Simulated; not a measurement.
System: ZrO₂, space group Fm-3m (No. 225) (cell built by us, not taken from a database).

The given structure:
```
CELL_PARAMETERS angstrom
0.00000 2.46837 2.46837
2.46837 0.00000 2.46837
2.46837 2.46837 0.00000
ATOMIC_POSITIONS crystal
Zr 0.00000 0.00000 0.00000
O 0.25000 0.25000 0.25000
O 0.75000 0.75000 0.75000
```

How it was computed, with an electronic-structure code: Born effective charges by linear response at the zone centre, in units of the proton charge, Cartesian axes of the given cell; DFT, r2SCAN, plane waves, PAW. Level: r2SCAN, no spin polarisation.

periodic directions 3; potentials PAW; wave cutoff 500 eV; k mesh 8×8×8.

Predict the mean Born effective charge of each atom. The cases: Zr; O 1; O 2.

The largest in size is that of Zr, 5.71 e, and the charges add up to 0.00 e. The charges are isotropic.

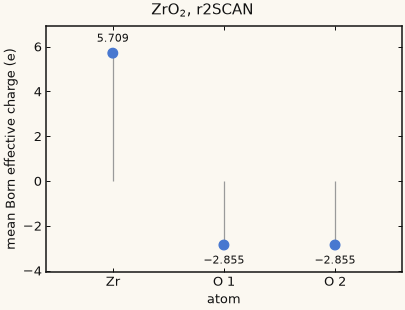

Cost: the run behind this (3 atoms in its input) took 7.7 s of wall time on 2 threads of AMD EPYC 7R13 (Zen 3), with a peak memory of 0.82 GiB. The host was shared with other jobs. The program was a development build.
